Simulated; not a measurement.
# WTe$_{2}$: single-point calculation (part 1 of 2)

WTe$_{2}$ (Pmn2₁, 12 atoms in the cell), computed with DFT PBE+D3(BJ), spin-orbit coupling, plane waves, PAW.

The structure was built on a prototype by a generator; it need not be a known phase.

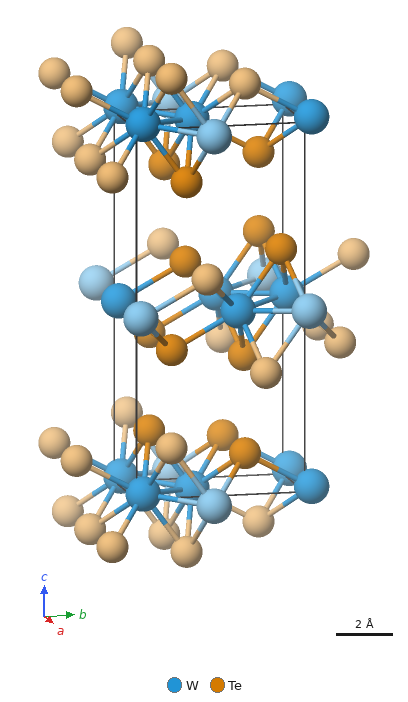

Figure 1. The structure as given in the input (ball-and-stick view of the cell of the calculation, seen slightly off an axis; neighbours outside the cell are drawn fainter).

Input file:
```yaml
crystal:
  lattice:
    - [3.483471423, 0.0, 0.0]
    - [0.0, 6.2648462069, 0.0]
    - [0.0, 0.0, 13.6306830171]
  atoms:
    - { symbol: W, position: [0.0, 0.6046178673, 0.4979275163] }
    - { symbol: W, position: [0.5, 0.3953821327, 0.9979275163] }
    - { symbol: W, position: [0.0, 0.0397991578, 0.0140774856] }
    - { symbol: W, position: [0.5, 0.9602008422, 0.5140774856] }
    - { symbol: Te, position: [0.0, 0.8586214174, 0.6597773035] }
    - { symbol: Te, position: [0.5, 0.1413785826, 0.1597773035] }
    - { symbol: Te, position: [0.0, 0.6443356169, 0.1119598238] }
    - { symbol: Te, position: [0.5, 0.3556643831, 0.6119598238] }
    - { symbol: Te, position: [0.0, 0.2970938889, 0.8522607759] }
    - { symbol: Te, position: [0.5, 0.7029061111, 0.3522607759] }
    - { symbol: Te, position: [0.0, 0.2093590652, 0.3998180947] }
    - { symbol: Te, position: [0.5, 0.7906409348, 0.8998180947] }
basis:
  ecutwfc: 420
kpoints:
  mp_grid: { grid: [10, 6, 4] }
  band_path:
    path:
      - [0.0, 0.0, 0.0]
      - [0.5, 0.0, 0.0]
      - [0.5, 0.5, 0.0]
      - [0.0, 0.5, 0.0]
      - [0.0, 0.0, 0.5]
      - [0.5, 0.0, 0.5]
      - [0.5, 0.5, 0.5]
      - [0.0, 0.5, 0.5]
      - [0.1, 0.0, 0.0]
      - [0.2, 0.0, 0.25]
    npoints: 1
hamiltonian:
  xc: pbe
  dispersion: d3bj
scf:
  occupations: { method: gaussian, width: 0.1 }
  n_extra_bands: 18
output:
  eigenvalues: true
magnetization:
  noncollinear: true
  spin_orbit: true
```

Run on 4 threads of Arm Neoverse N1, 98 GiB of memory available, shared host.

Launch command:
```bash
dft run input.yaml --threads 4 --pin off --max-ram 10240MiB --backend cpu --events-out ev --progress --plain --runs-dir out
```

Output:
```
scf.n_extra_bands = 18 over 184 filled bands (N_el = 184.0): the run solves 202 bands
Engine: dft, aarch64-unknown-linux-gnu
Pseudopotentials: kind: paw_fr
Pseudopotential: W, paw_fr, valence charge 14, recommended cutoff 420 eV (normal), W.paw#standard-fr
Pseudopotential: Te, paw_fr, valence charge 16, recommended cutoff 420 eV (normal), Te.paw#standard-fr
Functional definition: PBE
  parameter kappa = 0.804
  parameter beta = 0.06672455060314922
  exchange = pbe_x(kappa = kappa, mu = beta*pi^2/3)
  correlation = pbe_c(beta = beta)
non-collinear run that drives no moment, with spin-orbit: no starting moment large enough to seed its density (crystal.atoms[].spin), no starting occupations that ask for one, no magnetisation constraint and no magnetic field, so the semilocal B_xc is pinned to zero
Crystal: 12 atoms, lattice volume = 297.468 Å³
Basis set: ecut = 420 eV, 5815 PW (Γ)
Bands: 202, of which v1, the nominal top of the filled ones, is band 184 counted from 1 (183 counted from 0)
Symmetry: 4 space group operations + 4 with time reversal
Magnetic group: BNS 31.124 (UNI 222), of the structure as read, at distance tolerance 6.7e-5 Å
k-points: 72 of 240 (time reversal used)
Projection manifold: j_resolved (fully-relativistic pseudo-atomic orbitals)
Non-local potential: W, projectors of the file, l = 0: 3, l = 1: 4, l = 2: 4, l = 3: 2
Non-local potential: Te, projectors of the file, l = 0: 2, l = 1: 4, l = 2: 4, l = 3: 4
PAW form: soft (Blöchl's): semilocal exchange-correlation on the pseudo side does not see the compensation charge
PAW one-centre angular grid: W, 590 points (default); XC on 64 Gauss nodes
PAW one-centre angular grid: Te, 590 points (default); XC on 64 Gauss nodes
Initial density: superposition of atomic densities (chi_scale 0.1, normalization cell, long waves kept (reshape's long-wave potential 0.04 eV rms))
Initial wavefunctions: pseudopotential atomic-orbital guess
Functional: x = pbe(κ = 0.804, μ = 0.2195149727645171), c = pbe(β = 0.06672455060314922)
SCF iter   1: F=—  HF=-97507.393313 eV  |F-HF|=—  |Δ(HF+E_count)|=         —  Δρ=3.37e-2  dr2=3.36e0  dr2_m=0.00e0 (ungated)  ethr=3.10e-3  |M|=0.00e0 ∫|m|=0.00e0 μB  |m|>n=0.0e0 m-floor=0.0e0 τ_xc=0.0e0  β_m=0.30  ⟨swp⟩=6.1  Hψ=74861  notcnv=0
preconditioner: auto → Kerker (q_TF=auto, 2.518 Å⁻¹)  [metal: Δε(μ)=0.032 eV  Ē_g=6.697 eV  σ=0.100 eV  W_gap=0.18  n_scr=88 (ndim 8)  ℏωp=18.3 eV  f_vac=0.005  D(μ)=2.10/eV (n_scr^D=10)]
spin=Noncollinear: Kerker preconditioning applied to the charge; magnetization (m_x, m_y, m_z) channels mix plain (no charge-response kernel on spin).
SCF iter   2: F=—  HF=-97506.925781 eV  |F-HF|=—  |Δ(HF+E_count)|=   4.68e-1  Δρ=2.42e-2  dr2=1.89e0  dr2_m=0.00e0 (ungated)  ethr=1.83e-3  |M|=0.00e0 ∫|m|=0.00e0 μB  |m|>n=0.0e0 m-floor=0.0e0 τ_xc=0.0e0  β_m=0.62  ⟨swp⟩=2.0  Hψ=18182  notcnv=0  defer=765
SCF iter   3: F=—  HF=-97506.523066 eV  |F-HF|=—  |Δ(HF+E_count)|=   4.03e-1  Δρ=7.22e-3  dr2=4.32e-1  dr2_m=0.00e0 (ungated)  ethr=1.03e-3  |M|=0.00e0 ∫|m|=0.00e0 μB  |m|>n=0.0e0 m-floor=0.0e0 τ_xc=0.0e0  β_m=0.81  ⟨swp⟩=2.5  Hψ=19334  notcnv=0  defer=765
SCF iter   4: F=—  HF=-97506.454262 eV  |F-HF|=—  |Δ(HF+E_count)|=   6.88e-2  Δρ=1.85e-3  dr2=3.82e-2  dr2_m=0.00e0 (ungated)  ethr=2.35e-4  |M|=0.00e0 ∫|m|=0.00e0 μB  |m|>n=0.0e0 m-floor=0.0e0 τ_xc=0.0e0  β_m=0.91  ⟨swp⟩=2.0  Hψ=18313  notcnv=0  defer=765
SCF iter   5: F=—  HF=-97506.451087 eV  |F-HF|=—  |Δ(HF+E_count)|=   3.17e-3  Δρ=8.63e-4  dr2=7.42e-3  dr2_m=0.00e0 (ungated)  ethr=2.08e-5  |M|=0.00e0 ∫|m|=0.00e0 μB  |m|>n=0.0e0 m-floor=0.0e0 τ_xc=0.0e0  β_m=0.90  ⟨swp⟩=2.0  Hψ=17918  notcnv=0  defer=765
SCF iter   6: F=—  HF=-97506.451184 eV  |F-HF|=—  |Δ(HF+E_count)|=   9.63e-5  Δρ=5.02e-4  dr2=2.10e-3  dr2_m=0.00e0 (ungated)  ethr=4.03e-6  |M|=0.00e0 ∫|m|=0.00e0 μB  |m|>n=0.0e0 m-floor=0.0e0 τ_xc=0.0e0  β_m=0.92  ⟨swp⟩=2.0  Hψ=18961  notcnv=0  defer=765
SCF iter   7: F=—  HF=-97506.451207 eV  |F-HF|=—  |Δ(HF+E_count)|=   2.32e-5  Δρ=2.57e-4  dr2=5.32e-4  dr2_m=0.00e0 (ungated)  ethr=1.14e-6  |M|=0.00e0 ∫|m|=0.00e0 μB  |m|>n=0.0e0 m-floor=0.0e0 τ_xc=0.0e0  β_m=0.89  ⟨swp⟩=2.0  Hψ=17825  notcnv=0  defer=765
SCF iter   8: F=—  HF=-97506.451231 eV  |F-HF|=—  |Δ(HF+E_count)|=   2.42e-5  Δρ=8.42e-5  dr2=3.56e-5  dr2_m=0.00e0 (ungated)  ethr=2.89e-7  |M|=0.00e0 ∫|m|=0.00e0 μB  |m|>n=0.0e0 m-floor=0.0e0 τ_xc=0.0e0  β_m=0.94  ⟨swp⟩=2.0  Hψ=17827  notcnv=0  defer=765
SCF iter   9: F=—  HF=-97506.451330 eV  |F-HF|=—  |Δ(HF+E_count)|=   9.88e-5  Δρ=2.19e-5  dr2=2.80e-6  dr2_m=0.00e0 (ungated)  ethr=1.93e-8  |M|=0.00e0 ∫|m|=0.00e0 μB  |m|>n=0.0e0 m-floor=0.0e0 τ_xc=0.0e0  β_m=0.97  ⟨swp⟩=2.0  Hψ=19761  notcnv=0  defer=765
SCF iter  10: F=—  HF=-97506.451331 eV  |F-HF|=—  |Δ(HF+E_count)|=   1.06e-6  Δρ=6.20e-6  dr2=2.82e-7  dr2_m=0.00e0 (ungated)  ethr=1.52e-9  |M|=0.00e0 ∫|m|=0.00e0 μB  |m|>n=0.0e0 m-floor=0.0e0 τ_xc=0.0e0  β_m=0.99  ⟨swp⟩=2.0  Hψ=18979  notcnv=0  defer=765
SCF iter  11: F=-97506.451331 eV  HF=-97506.451331 eV  |F-HF|=1.30e-8  |Δ(HF+E_count)|=   5.91e-8  Δρ=2.26e-6  dr2=4.48e-8  dr2_m=0.00e0 (ungated)  ethr=5.43e-11  |M|=0.00e0 ∫|m|=0.00e0 μB  |m|>n=0.0e0 m-floor=0.0e0 τ_xc=0.0e0  ⟨swp⟩=9.9  Hψ=58484  notcnv=0
SCF 1 converged in 11 iterations: F = -97506.451331 eV  dr2 = 4.48e-8
  greatest PAW one-centre occupation: 0.999 electrons in one spin orbital (limit 2), on the W atom at site 3 (counted from 0), in its partial waves of l = 0
```

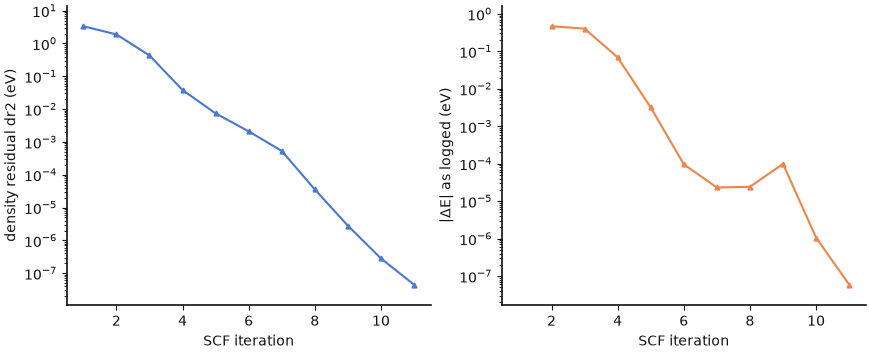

Figure 2. Convergence of the self-consistent field: density residual dr2 and size of the energy change against the SCF iteration. The residual falls at every step.

```
NSCF: frozen V_eff on 10 k-points
SCF converged after 11 iterations
Magnetization: |M| = 0.0000 μB,  M = (+0.0000, +0.0000, +0.0000) μB
Absolute magnetization: 0.0000 μB (∫|m|)
  site 0: m = (+0.0000, +0.0000, +0.0000) μB, |m| = 0.0000 μB  (R = 1.12 Å)
  site 1: m = (+0.0000, +0.0000, +0.0000) μB, |m| = 0.0000 μB  (R = 1.12 Å)
  site 2: m = (+0.0000, +0.0000, +0.0000) μB, |m| = 0.0000 μB  (R = 1.12 Å)
  site 3: m = (+0.0000, +0.0000, +0.0000) μB, |m| = 0.0000 μB  (R = 1.12 Å)
  site 4: m = (+0.0000, +0.0000, +0.0000) μB, |m| = 0.0000 μB  (R = 1.12 Å)
  site 5: m = (+0.0000, +0.0000, +0.0000) μB, |m| = 0.0000 μB  (R = 1.12 Å)
  site 6: m = (+0.0000, +0.0000, +0.0000) μB, |m| = 0.0000 μB  (R = 1.16 Å)
  site 7: m = (+0.0000, +0.0000, +0.0000) μB, |m| = 0.0000 μB  (R = 1.16 Å)
  site 8: m = (+0.0000, +0.0000, +0.0000) μB, |m| = 0.0000 μB  (R = 1.12 Å)
  site 9: m = (+0.0000, +0.0000, +0.0000) μB, |m| = 0.0000 μB  (R = 1.12 Å)
  site 10: m = (+0.0000, +0.0000, +0.0000) μB, |m| = 0.0000 μB  (R = 1.16 Å)
  site 11: m = (+0.0000, +0.0000, +0.0000) μB, |m| = 0.0000 μB  (R = 1.16 Å)
Free energy (F): -97506.451331 eV
Harris-Foulkes:  -97506.451331 eV  (|F-HF|=1.30e-8)
Internal energy: -97506.438420 eV  (E = F + TS)
E sigma→0 (E₀):  -97506.444876 eV
Entropy (-TS):   -0.012911 eV (-1.076 meV/atom)
Fermi energy:    13.414149 eV
--- Per-component energies (eV) ---
  E_band       = -2386.539218
  E_kinetic    = 3258.078156
  E_local      = -13633.576076  (includes V_loc(G=0)·N_el)
  E_nonlocal   = -2489.238722
  E_hartree    = 7907.475710
  E_xc         = -2065.873017
  E_vxc        = -1794.452644  (∫ρ·V_xc dr)
  E_paw        = -71659.727066  (= ΣΔE_a)
  E_vpaw       = -3542.292352  (= ΣTr[D̂ρ^β])
  E_aug_tail   = -0.001683  (compensation charges beyond the density's cutoff)
  E_ewald      = -18817.122176
  E_disp       = -6.453546  (pairwise vdW)
  E_smearing   = -0.012911  (= −TS)
  E_closure    = -0.000000  (closes the sum)
  Σ components = -97506.451331   (vs F -97506.451331, Δ=0.00e0)
--- Band table (eV; the first three rows and the last of 72) ---
  k-point 0: bands = ["-60.6237", "-60.6237", "-60.6237", "-60.6237", "-60.5851", "-60.5851", "-60.5851", "-60.5851", "-32.1201", "-32.1201", "-32.1201", "-32.1201", "-32.0189", "-32.0189", "-32.0189", "-32.0189", "-24.5948", "-24.5948", "-24.5947", "-24.5947", "-24.5795", "-24.5795", "-24.5793", "-24.5793", "-24.5657", "-24.5657", "-24.5654", "-24.5654", "-24.5491", "-24.5491", "-24.5488", "-24.5488", "-24.4256", "-24.4256", "-24.4256", "-24.4256", "-24.4138", "-24.4138", "-24.4138", "-24.4138",
      "-24.3620", "-24.3620", "-24.3620", "-24.3620", "-24.3523", "-24.3523", "-24.3523", "-24.3523", "-23.1389", "-23.1389", "-23.1387", "-23.1387", "-23.1316", "-23.1316", "-23.1312", "-23.1312", "-23.1236", "-23.1236", "-23.1235", "-23.1235", "-23.1109", "-23.1109", "-23.1106", "-23.1106", "-23.0978", "-23.0978", "-23.0974", "-23.0974", "-23.0853", "-23.0853", "-23.0849", "-23.0849", "-22.9773", "-22.9773", "-22.9771", "-22.9771", "-22.9647", "-22.9647", "-22.9646", "-22.9646",
      "-22.9308", "-22.9308", "-22.9307", "-22.9307", "-22.9210", "-22.9210", "-22.9209", "-22.9209", "-22.8917", "-22.8917", "-22.8916", "-22.8916", "-22.8814", "-22.8814", "-22.8814", "-22.8814", "-22.4633", "-22.4633", "-22.4632", "-22.4632", "-22.3041", "-22.3041", "-22.3041", "-22.3041", "-22.2952", "-22.2952", "-22.2951", "-22.2951", "-22.0783", "-22.0783", "-22.0782", "-22.0782", "-0.2597", "-0.2597", "0.1093", "0.1093", "0.7885", "0.7885", "1.4248", "1.4248",
      "1.8391", "1.8391", "2.0538", "2.0538", "2.1035", "2.1035", "2.3519", "2.3519", "6.7289", "6.7289", "6.8855", "6.8855", "7.2068", "7.2068", "7.8792", "7.8792", "8.2313", "8.2313", "8.4038", "8.4038", "8.7665", "8.7665", "8.8722", "8.8722", "9.3933", "9.3933", "10.4017", "10.4017", "10.5143", "10.5143", "10.6588", "10.6588", "10.6993", "10.6993", "10.7108", "10.7108", "10.9081", "10.9081", "11.1946", "11.1946",
      "11.3448", "11.3448", "11.5188", "11.5188", "11.7313", "11.7313", "12.0435", "12.0435", "12.2258", "12.2258", "12.4619", "12.4619", "12.7848", "12.7848", "12.8711", "12.8711", "12.9817", "12.9817", "13.2645", "13.2645", "13.3401", "13.3401", "13.3910", "13.3910", "14.2064", "14.2064", "14.2759", "14.2759", "14.4483", "14.4483", "14.6128", "14.6128", "14.6800", "14.6800", "15.2132", "15.2132", "15.3168", "15.3168", "15.6612", "15.6612",
      "15.8937", "15.8937"]
```

Timing: the run behind this (12 atoms in its input) took 24 min on 4 threads of Arm Neoverse N1. The machine was shared, and the program was a development build.
